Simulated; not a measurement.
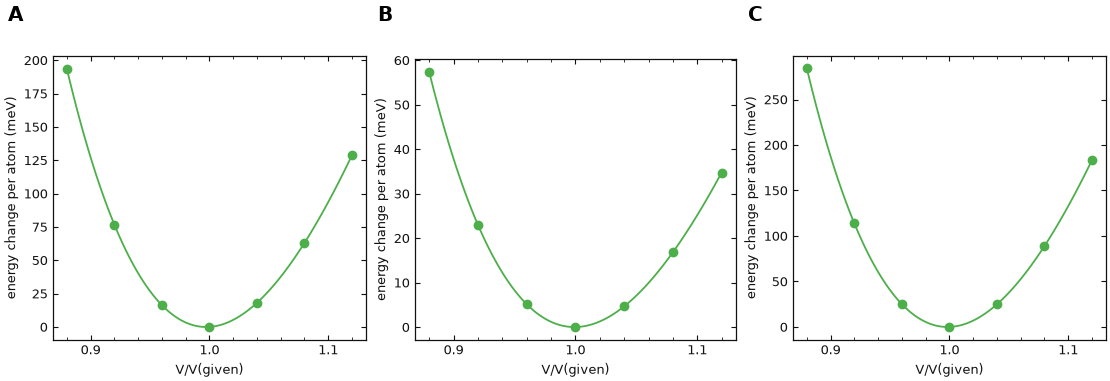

Each panel shows the energy change per atom against V/V(given) for one of these solids: Ir, P6_3/mmc (No. 194), 14.6 Å³/atom; Rh, P6/mmm (No. 191), 14.5 Å³/atom; Zn, P6/mmm (No. 191), 15.6 Å³/atom.

Calculation: plane-wave DFT, scalar-relativistic PAW made under PBE with cores redone for the functional, no dispersion; the given relaxed cell is scaled uniformly, energy at zero smearing counts from the unscaled cell, pressure at the given Fermi-Dirac smearing is positive in compression. Level: PBE, no spin polarisation.

Question: Which panel belongs to which solid?

Answer: A is Rh (energy change per atom from 0 meV to 194 meV, V0 14.43 Å³/atom, B0 240 GPa); B is Zn (energy change per atom from 0.00 meV to 57.36 meV, V0 15.58 Å³/atom, B0 62.8 GPa); C is Ir (energy change per atom from 0 meV to 284 meV, V0 14.56 Å³/atom, B0 344 GPa).

Run times: 21 timed runs behind this (PBE equation of state; inputs of 2 to 3 atoms) needed 3.7 to 16 s of wall time each (median 9.9 s), on one thread (processor not recorded). The program was a development build.
